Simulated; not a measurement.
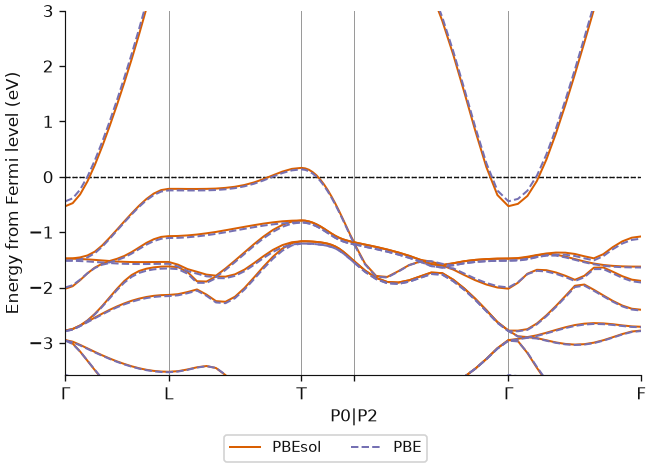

Band structures of AgF, space group R-3m, 2 atoms in the cell, by two methods on the same cell. Each is counted from its own Fermi level.

What changes from one method to the other?

Answer. Both give a metal. The 4 bands that come within 1 eV of the Fermi level differ by 0.05 eV on average and by 0.16 eV at most (at L).

Settings. PBEsol: DFT PBEsol, scalar-relativistic, plane waves, PAW, no spin polarisation, 18×18×18 k mesh, 420 eV cutoff. PBE: DFT PBE, scalar-relativistic, plane waves, PAW, no spin polarisation, 18×18×18 k mesh, 420 eV cutoff, Gaussian smearing of 0.1 eV.

The structure is an invented one, so it need not be a known or stable phase.

Two timed runs behind this (inputs of 2 atoms) took 32 s of wall time each, on one thread of Intel Xeon Platinum 8488C (Sapphire Rapids). The hosts were shared, so the times are rough. The program was a development build.
